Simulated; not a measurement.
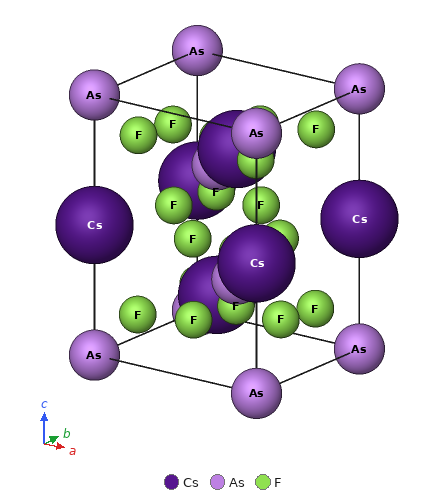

Drawn in the spheres-only manner and seen slightly off an axis. The wireframe shows the conventional unit cell. Cell: a = 7.38 Å, b = 7.38 Å, c = 7.31 Å, α = 90.00°, β = 90.00°, γ = 120.00°.

Shown is a generated cell, made by putting these elements into a known structure type (the compound may or may not exist in this form), as it stood before any relaxation. It was the input of a calculation with the program.

### Characterise what is shown.

The material is CsAsF$_{6}$. The structure has R-3 (No. 148) symmetry and a rhombohedral (trigonal R) lattice. The cell comprises 3 formula units: 3 Cs, 3 As, 18 F. Each Cs has twelve F at about 2.9 to 3.0 Å. Each As atom has six F in an octahedral arrangement at about 1.7 Å around it. Each F atom is coordinated by two Cs and one As (about 2.9 to 3.0 Å to Cs, 1.7 Å to As).

Level of theory: DFT, PAW plane waves, PBE. Settings were a 420 eV plane-wave basis, k-points about 0.26 Å⁻¹ apart, Fermi-Dirac smearing of 0.012 eV, no spin polarisation.

### What is the band gap, if any?

An insulator at this level, with a gap of 6.24 eV on the k-mesh.

### List the Bader charges.

Cs +0.96 e; As +3.19 e; F -0.69 e.

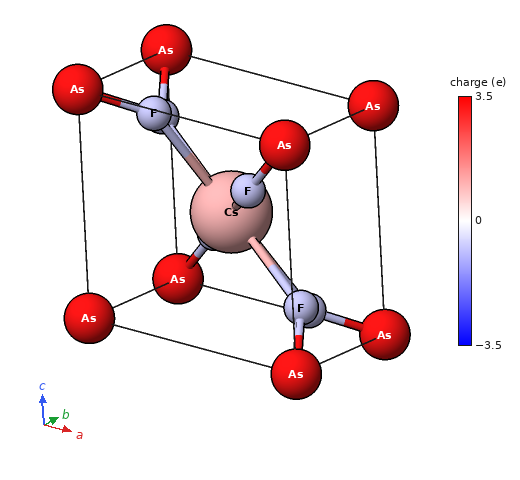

The atoms coloured by those charges. The run's cell of 8 atoms is drawn, so axes and origin can differ from the first picture.

### Is the structure relaxed at this level of theory?

No. The largest force is 1.10 eV/Å, on F. The pressure is 13.1 GPa, so the cell would expand.

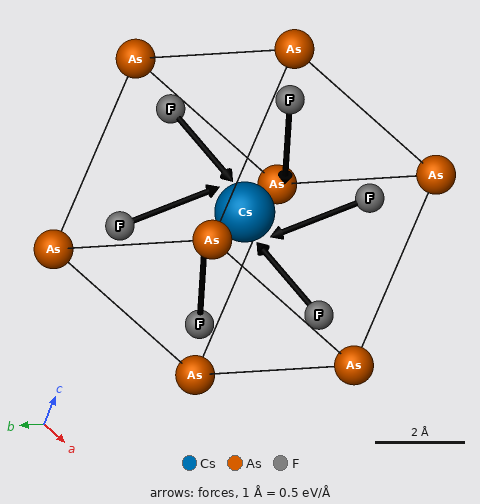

The forces as arrows. The run's cell of 8 atoms is drawn, so axes and origin can differ from the first picture.

Run time: the run behind this (8 atoms in its input) took 69 s on one thread (processor not recorded). The program was a development build.
